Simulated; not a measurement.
**Run report: AlP, geometry relaxation (part 1 of 2)**

The run: geometry relaxation of AlP (P6₃/mmc, 4 atoms in the cell). Method and program: DFT, PBE, PAW with the program's default frozen-core files, scalar-relativistic, no spin polarisation.

The structure was built on a prototype by a generator; it need not be a known phase. Its volume is 0.70 times that of the source entry. It belongs to a series of runs on one base structure; here: NiAs relaxed under pressure, PAW files.

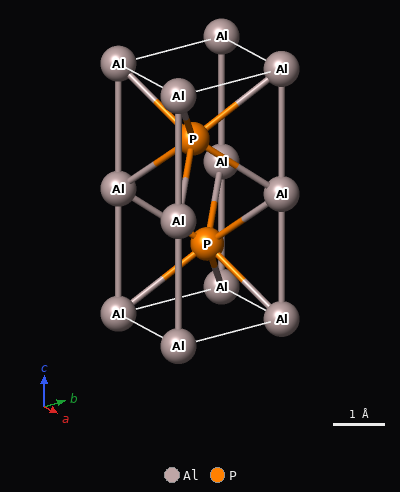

*The starting structure (ball-and-stick view of the cell of the calculation, seen slightly off an axis).*

Near neighbours in the crystal (not all of them lie inside the picture): Al has 2 Al at 2.51 Å and 6 P at 2.25 Å; P has 6 Al at 2.25 Å.

Input
```yaml
crystal:
  lattice:
    - [3.2398464708, 0.0, 0.0]
    - [-1.6199232354, 2.8057893481, 0.0]
    - [0.0, 0.0, 5.0217620298]
  atoms:
    - { symbol: Al, position: [0.0, 0.0, 0.0] }
    - { symbol: Al, position: [0.0, 0.0, 0.5] }
    - { symbol: P, position: [0.3333333333, 0.6666666667, 0.25] }
    - { symbol: P, position: [0.6666666667, 0.3333333333, 0.75] }
kpoints:
  mp_grid: { grid: [12, 12, 7] }
scf:
  occupations: { method: fermi_dirac, width: 0.08 }
hamiltonian:
  xc: pbe
  pseudopotentials: { kind: paw }
output:
  forces: true
  stress: true
  eigenvalues: true
relax:
  f_tol: 0.005
  max_steps: 40
  cell: { p_target: 76.0, stress_tol: 0.038 }
```

Machine: 1 thread of Arm Neoverse V1, 24 GiB of memory available, shared host.

Launch command:
```bash
dft run input.yaml --threads 1 --pin off --max-ram 3584MiB --backend cpu --events-out ev --progress --plain --runs-dir out
```

The program's output
```
Engine: dft, aarch64-unknown-linux-gnu
Pseudopotentials: kind: paw
Pseudopotential: Al, paw, valence charge 3, recommended cutoff 420 eV (normal), Al.paw
Pseudopotential: P, paw, valence charge 5, recommended cutoff 420 eV (normal), P.paw
Functional definition: PBE
  parameter kappa = 0.804
  parameter beta = 0.06672455060314922
  exchange = pbe_x(kappa = kappa, mu = beta*pi^2/3)
  correlation = pbe_c(beta = beta)
Crystal: 4 atoms, lattice volume = 45.649 Å³
Basis set: ecut = 420 eV, 905 PW (Γ), exchange–correlation on 48×48×72 points (8 copies of the dense FFT grid, shifted against one another)
Bands: 12, of which v1, the nominal top of the filled ones, is band 8 counted from 1 (7 counted from 0)
Symmetry: 24 space group operations
Space group: P63/mmc (ITA 194), of the structure as read, at distance tolerance 3.6e-5 Å
k-points: 76 of 1008
Non-local potential: Al, projectors of the file, l = 0: 2, l = 1: 2, l = 2: 1
Non-local potential: P, projectors of the file, l = 0: 2, l = 1: 2, l = 2: 2
PAW form: soft (Blöchl's): semilocal exchange-correlation on the pseudo side does not see the compensation charge
PAW one-centre angular grid: Al, 110 points (default); XC on 64 Gauss nodes
PAW one-centre angular grid: P, 110 points (default); XC on 64 Gauss nodes
Initial density: superposition of atomic densities (neutral atoms: chi_scale 0, normalization atom), corrected by the library's trained network
Initial wavefunctions: pseudopotential atomic-orbital guess
Functional: x = pbe(κ = 0.804, μ = 0.2195149727645171), c = pbe(β = 0.06672455060314922)
SCF iter   1: F=—  HF=-2584.461780 eV  |F-HF|=—  |Δ(HF+E_count)|=         —  Δρ=3.07e-3  dr2=3.20e-3  ethr=1.77e-3  ⟨swp⟩=7.1  Hψ=7120  notcnv=0
preconditioner: auto → none  [metal: Δε(μ)=0.112 eV  Ē_g=10.253 eV  σ=0.080 eV  W_gap=0.32  n_scr=8 (ndim 8)  ℏωp=22.0 eV  f_vac=0.000  D(μ)=0.48/eV (n_scr^D=2)  sad-step TF]
SCF iter   2: F=—  HF=-2584.461406 eV  |F-HF|=—  |Δ(HF+E_count)|=   3.74e-4  Δρ=1.70e-3  dr2=9.33e-4  ethr=2.00e-5  ⟨swp⟩=1.9  Hψ=1841  notcnv=0
SCF iter   3: F=—  HF=-2584.461276 eV  |F-HF|=—  |Δ(HF+E_count)|=   1.30e-4  Δρ=3.48e-4  dr2=8.18e-5  ethr=5.83e-6  ⟨swp⟩=2.5  Hψ=1561  notcnv=0
SCF iter   4: F=—  HF=-2584.461318 eV  |F-HF|=—  |Δ(HF+E_count)|=   4.17e-5  Δρ=9.05e-5  dr2=4.52e-6  ethr=5.11e-7  ⟨swp⟩=2.6  Hψ=1548  notcnv=0
SCF iter   5: F=—  HF=-2584.461316 eV  |F-HF|=—  |Δ(HF+E_count)|=   1.39e-6  Δρ=3.76e-5  dr2=9.27e-7  ethr=2.82e-8  ⟨swp⟩=2.0  Hψ=1520  notcnv=0
SCF iter   6: F=-2584.461316 eV  HF=-2584.461316 eV  |F-HF|=6.16e-8  |Δ(HF+E_count)|=   3.43e-7  Δρ=1.13e-5  dr2=8.41e-8  ethr=6.25e-10  ⟨swp⟩=3.1  Hψ=3975  notcnv=0
SCF 1 converged in 6 iterations: F = -2584.461316 eV  dr2 = 8.41e-8
  greatest PAW one-centre occupation: 0.803 electrons in one spin orbital (limit 2), on the P atom at site 3 (counted from 0), in its partial waves of l = 0
relax step   1: F+E_penalty+E_count = -2584.46131576 eV  Δ(F+E_penalty+E_count) = +0.000e0 eV  max|allowed force component| = 1.480e-16 eV/Å  Δτ_max = 0.0000 Å  P = +75.842 GPa  Ω = 45.649 Å³  (6 SCF iters, dr2 threshold 1.00e-7 eV, accepted)
Crystal: 4 atoms, lattice volume = 45.525 Å³
Initial density: handed on by an earlier stage of this run
Initial wavefunctions: those handed on with the density
iter 1 solved again at ethr=1.25e-5 eV; its pass at ethr=3.10e-3 eV (dr2=2.01e-3 eV) is discarded
SCF iter   1: F=—  HF=-2584.435873 eV  |F-HF|=—  |Δ(HF+E_count)|=         —  Δρ=2.30e-3  dr2=1.99e-3  ethr=1.25e-5  ⟨swp⟩=1.1  Hψ=7254  notcnv=0
preconditioner: auto → none  [metal: Δε(μ)=0.049 eV  Ē_g=10.244 eV  σ=0.080 eV  W_gap=0.15  n_scr=8 (ndim 8)  ℏωp=22.0 eV  f_vac=0.000  D(μ)=0.59/eV (n_scr^D=2)]
SCF iter   2: F=—  HF=-2584.435372 eV  |F-HF|=—  |Δ(HF+E_count)|=   5.00e-4  Δρ=8.79e-4  dr2=1.85e-4  ethr=1.24e-5  ⟨swp⟩=2.2  Hψ=1531  notcnv=0
SCF iter   3: F=—  HF=-2584.435426 eV  |F-HF|=—  |Δ(HF+E_count)|=   5.35e-5  Δρ=2.34e-4  dr2=1.13e-5  ethr=1.15e-6  ⟨swp⟩=1.5  Hψ=1127  notcnv=0
SCF iter   4: F=-2584.435429 eV  HF=-2584.435429 eV  |F-HF|=4.15e-8  |Δ(HF+E_count)|=   3.50e-6  Δρ=2.63e-5  dr2=1.56e-7  ethr=2.50e-9  ⟨swp⟩=4.7  Hψ=4870  notcnv=0
SCF 2 converged in 4 iterations: F = -2584.435429 eV  dr2 = 1.56e-7
  greatest PAW one-centre occupation: 0.804 electrons in one spin orbital (limit 2), on the P atom at site 3 (counted from 0), in its partial waves of l = 0
relax step   2: F+E_penalty+E_count = -2584.43542925 eV  Δ(F+E_penalty+E_count) = +2.589e-2 eV  max|allowed force component| = 3.701e-17 eV/Å  Δτ_max = 0.0000 Å  P = +76.817 GPa  Ω = 45.525 Å³  energy of the carried Pulay correction = +9.869e-5 eV  (4 SCF iters, dr2 threshold 4.00e-7 eV, accepted)
Crystal: 4 atoms, lattice volume = 45.599 Å³
Basis set: ecut = 420 eV, 893 PW (Γ), exchange–correlation on 48×48×72 points (8 copies of the dense FFT grid, shifted against one another)
iter 1 solved again at ethr=7.75e-6 eV; its pass at ethr=3.10e-3 eV (dr2=1.24e-3 eV) is discarded
SCF iter   1: F=—  HF=-2584.481699 eV  |F-HF|=—  |Δ(HF+E_count)|=         —  Δρ=1.91e-3  dr2=1.22e-3  ethr=7.75e-6  ⟨swp⟩=1.2  Hψ=7169  notcnv=0
preconditioner: auto → none  [metal: Δε(μ)=0.092 eV  Ē_g=10.223 eV  σ=0.080 eV  W_gap=0.26  n_scr=8 (ndim 8)  ℏωp=22.0 eV  f_vac=0.000  D(μ)=0.45/eV (n_scr^D=2)]
SCF iter   2: F=—  HF=-2584.481410 eV  |F-HF|=—  |Δ(HF+E_count)|=   2.89e-4  Δρ=7.81e-4  dr2=1.51e-4  ethr=7.64e-6  ⟨swp⟩=2.0  Hψ=1469  notcnv=0
SCF iter   3: F=—  HF=-2584.481416 eV  |F-HF|=—  |Δ(HF+E_count)|=   5.96e-6  Δρ=1.49e-4  dr2=4.89e-6  ethr=9.47e-7  ⟨swp⟩=2.0  Hψ=1350  notcnv=0
SCF iter   4: F=-2584.481417 eV  HF=-2584.481417 eV  |F-HF|=7.59e-10  |Δ(HF+E_count)|=   9.47e-7  Δρ=1.92e-5  dr2=9.80e-8  ethr=2.50e-9  ⟨swp⟩=6.0  Hψ=4905  notcnv=0
SCF 3 converged in 4 iterations: F = -2584.481417 eV  dr2 = 9.80e-8
relax step   3: F+E_penalty+E_count = -2584.48141680 eV  Δ(F+E_penalty+E_count) = -4.599e-2 eV  max|allowed force component| = 1.480e-16 eV/Å  Δτ_max = 0.0000 Å  P = +76.108 GPa  Ω = 45.599 Å³  energy of the carried Pulay correction = +1.025e-4 eV  (4 SCF iters, dr2 threshold 4.00e-7 eV, accepted)
Crystal: 4 atoms, lattice volume = 45.608 Å³
iter 1 solved again at ethr=1.73e-6 eV; its pass at ethr=3.10e-3 eV (dr2=2.76e-4 eV) is discarded
SCF iter   1: F=—  HF=-2584.485865 eV  |F-HF|=—  |Δ(HF+E_count)|=         —  Δρ=8.67e-4  dr2=2.48e-4  ethr=1.73e-6  ⟨swp⟩=2.3  Hψ=7075  notcnv=0
preconditioner: auto → none  [metal: Δε(μ)=0.034 eV  Ē_g=10.215 eV  σ=0.080 eV  W_gap=0.11  n_scr=8 (ndim 8)  ℏωp=22.0 eV  f_vac=0.000  D(μ)=0.43/eV (n_scr^D=2)]
SCF iter   2: F=—  HF=-2584.485812 eV  |F-HF|=—  |Δ(HF+E_count)|=   5.28e-5  Δρ=3.71e-4  dr2=3.67e-5  ethr=1.55e-6  ⟨swp⟩=2.0  Hψ=1349  notcnv=0
SCF iter   3: F=—  HF=-2584.485810 eV  |F-HF|=—  |Δ(HF+E_count)|=   1.93e-6  Δρ=5.78e-5  dr2=7.44e-7  ethr=2.29e-7  ⟨swp⟩=1.8  Hψ=1256  notcnv=0
SCF iter   4: F=-2584.485810 eV  HF=-2584.485810 eV  |F-HF|=1.27e-9  |Δ(HF+E_count)|=   1.69e-7  Δρ=9.22e-6  dr2=2.12e-8  ethr=2.50e-9  ⟨swp⟩=5.2  Hψ=4507  notcnv=0
SCF 4 converged in 4 iterations: F = -2584.485810 eV  dr2 = 2.12e-8
relax step   4: F+E_penalty+E_count = -2584.48580999 eV  Δ(F+E_penalty+E_count) = -4.393e-3 eV  max|allowed force component| = 2.498e-16 eV/Å  Δτ_max = 0.0000 Å  P = +75.918 GPa  Ω = 45.608 Å³  energy of the carried Pulay correction = +1.171e-4 eV  (4 SCF iters, dr2 threshold 4.00e-7 eV, accepted)
Crystal: 4 atoms, lattice volume = 45.606 Å³
iter 1 solved again at ethr=4.20e-7 eV; its pass at ethr=3.10e-3 eV (dr2=6.73e-5 eV) is discarded
SCF iter   1: F=—  HF=-2584.485208 eV  |F-HF|=—  |Δ(HF+E_count)|=         —  Δρ=4.19e-4  dr2=6.09e-5  ethr=4.20e-7  ⟨swp⟩=2.4  Hψ=6913  notcnv=0
preconditioner: auto → none  [metal: Δε(μ)=0.034 eV  Ē_g=10.218 eV  σ=0.080 eV  W_gap=0.11  n_scr=8 (ndim 8)  ℏωp=22.0 eV  f_vac=0.000  D(μ)=0.43/eV (n_scr^D=2)]
SCF iter   2: F=—  HF=-2584.485201 eV  |F-HF|=—  |Δ(HF+E_count)|=   7.62e-6  Δρ=1.76e-4  dr2=8.36e-6  ethr=3.80e-7  ⟨swp⟩=2.0  Hψ=1427  notcnv=0
SCF iter   3: F=-2584.485200 eV  HF=-2584.485200 eV  |F-HF|=2.53e-8  |Δ(HF+E_count)|=   5.67e-7  Δρ=3.08e-5  dr2=2.14e-7  ethr=2.50e-9  ⟨swp⟩=3.9  Hψ=4192  notcnv=0
SCF 5 converged in 3 iterations: F = -2584.485200 eV  dr2 = 2.14e-7
relax step   5: F+E_penalty+E_count = -2584.48520012 eV  Δ(F+E_penalty+E_count) = +6.099e-4 eV  max|allowed force component| = 6.476e-17 eV/Å  Δτ_max = 0.0000 Å  P = +75.996 GPa  Ω = 45.606 Å³  energy of the carried Pulay correction = +1.090e-4 eV  (3 SCF iters, dr2 threshold 4.00e-7 eV, accepted)
Initial wavefunctions: pseudopotential atomic-orbital guess (no wavefunctions were taken with the density)
iter 1 solved again at ethr=2.37e-7 eV; its pass at ethr=3.10e-3 eV (dr2=3.79e-5 eV) is discarded
SCF iter   1: F=—  HF=-2584.485480 eV  |F-HF|=—  |Δ(HF+E_count)|=         —  Δρ=6.72e-5  dr2=3.66e-7  ethr=2.37e-7  ⟨swp⟩=3.1  Hψ=9638  notcnv=0
SCF iter   2: F=—  HF=-2584.485489 eV  |F-HF|=—  |Δ(HF+E_count)|=   8.75e-6  Δρ=3.41e-5  dr2=8.78e-8  ethr=2.29e-9  ⟨swp⟩=2.1  Hψ=1477  notcnv=0
SCF iter   3: F=—  HF=-2584.485489 eV  |F-HF|=—  |Δ(HF+E_count)|=   3.46e-7  Δρ=4.69e-6  dr2=5.66e-9  ethr=5.49e-10  ⟨swp⟩=2.0  Hψ=1520  notcnv=0
SCF iter   4: F=—  HF=-2584.485489 eV  |F-HF|=—  |Δ(HF+E_count)|=   2.11e-9  Δρ=5.52e-7  dr2=1.48e-10  ethr=3.54e-11  ⟨swp⟩=2.8  Hψ=1555  notcnv=0
SCF iter   5: F=-2584.485489 eV  HF=-2584.485489 eV  |F-HF|=9.09e-13  |Δ(HF+E_count)|=  2.64e-11  Δρ=1.17e-7  dr2=2.70e-12  ethr=1.00e-12  ⟨swp⟩=6.7  Hψ=4707  notcnv=0
SCF 6 converged in 5 iterations: F = -2584.485489 eV  dr2 = 2.70e-12
relax step   6: F+E_penalty+E_count = -2584.48548903 eV  Δ(F+E_penalty+E_count) = -2.889e-4 eV  max|allowed force component| = 6.476e-17 eV/Å  Δτ_max = 0.0000 Å  P = +76.007 GPa  Ω = 45.606 Å³  stress off target by 7.45e-2 GPa  SCF on the basis re-selected at this cell (its energy is not comparable with the rows above)  (5 SCF iters)
basis re-selected at this cell: Δ(F+E_penalty+E_count) = -2.889e-4 eV, ΔP = +0.011 GPa vs the last step (what re-selecting the basis moved, of the pressure what is left beyond the Pulay correction that the steps carried, after the strain that the cell walked since its last selection, with what the two solves' SCF thresholds leave and, on support functions, any second-order correction that the steps lacked; it is no measure of the basis error at this ecutwfc). This SCF's stress stands 7.45e-2 GPa from its target on what of the cell is left free (relax.cell.stress_tol is 3.80e-2 GPa) and its largest allowed force component is 6.48e-17 eV/Å (relax.f_tol is 5.00e-3 eV/Å): not within both, so this SCF does not close the relaxation
iter 1 solved again at ethr=2.81e-9 eV; its pass at ethr=3.10e-3 eV (dr2=4.50e-7 eV) is discarded
SCF iter   1: F=—  HF=-2584.485639 eV  |F-HF|=—  |Δ(HF+E_count)|=         —  Δρ=3.56e-5  dr2=4.04e-7  ethr=2.81e-9  ⟨swp⟩=2.3  Hψ=6919  notcnv=0
SCF iter   2: F=—  HF=-2584.485645 eV  |F-HF|=—  |Δ(HF+E_count)|=   5.84e-6  Δρ=1.58e-5  dr2=7.22e-8  ethr=2.52e-9  ⟨swp⟩=2.6  Hψ=1558  notcnv=0
SCF iter   3: F=-2584.485645 eV  HF=-2584.485645 eV  |F-HF|=3.38e-10  |Δ(HF+E_count)|=   7.66e-9  Δρ=1.72e-6  dr2=1.25e-9  ethr=8.68e-11  ⟨swp⟩=4.3  Hψ=3262  notcnv=0
SCF 7 converged in 3 iterations: F = -2584.485645 eV  dr2 = 1.25e-9
relax step   7: F+E_penalty+E_count = -2584.48564525 eV  Δ(F+E_penalty+E_count) = -1.562e-4 eV  max|allowed force component| = 2.868e-16 eV/Å  Δτ_max = 0.0000 Å  P = +76.000 GPa  Ω = 45.606 Å³  energy of the carried Pulay correction = +6.175e-8 eV  (3 SCF iters, dr2 threshold 1.39e-8 eV, accepted)
iter 1 solved again at ethr=2.44e-7 eV; its pass at ethr=3.10e-3 eV (dr2=3.90e-5 eV) is discarded
SCF iter   1: F=—  HF=-2584.485638 eV  |F-HF|=—  |Δ(HF+E_count)|=         —  Δρ=4.12e-6  dr2=7.88e-9  ethr=2.44e-7  ⟨swp⟩=3.1  Hψ=9636  notcnv=0
eigensolver tolerance schedule: the retry pair's looser diagonalisation over-reported the residual by 4940.17 of it (diagonalisation noise at 0.63 of the residual, at the tolerance the schedule requests for it); recorded, not acted on — ethr = c·dr2/N_el stays at c = 1.0e-1
SCF iter   2: F=—  HF=-2584.485644 eV  |F-HF|=—  |Δ(HF+E_count)|=   5.99e-6  Δρ=1.75e-6  dr2=1.48e-9  ethr=4.93e-11  ⟨swp⟩=3.1  Hψ=1892  notcnv=0
SCF iter   3: F=—  HF=-2584.485644 eV  |F-HF|=—  |Δ(HF+E_count)|=  3.61e-10  Δρ=9.04e-7  dr2=3.01e-10  ethr=9.25e-12  ⟨swp⟩=2.0  Hψ=1469  notcnv=0
SCF iter   4: F=-2584.485644 eV  HF=-2584.485644 eV  |F-HF|=3.64e-12  |Δ(HF+E_count)|=  1.77e-11  Δρ=1.08e-7  dr2=2.65e-12  ethr=1.00e-12  ⟨swp⟩=4.9  Hψ=5249  notcnv=0
SCF 8 converged in 4 iterations: F = -2584.485644 eV  dr2 = 2.65e-12
relax step   8: F+E_penalty+E_count = -2584.48564436 eV  Δ(F+E_penalty+E_count) = +8.824e-7 eV  max|allowed force component| = 2.868e-16 eV/Å  Δτ_max = 0.0000 Å  P = +76.000 GPa  Ω = 45.606 Å³  stress off target by 2.89e-4 GPa  SCF on the basis re-selected at this cell (its energy is not comparable with the rows above)  (4 SCF iters)
```

The run behind this (4 atoms in its input) took 23 s of wall time on one thread of Arm Neoverse V1. The machine was shared, and the program was a development build.
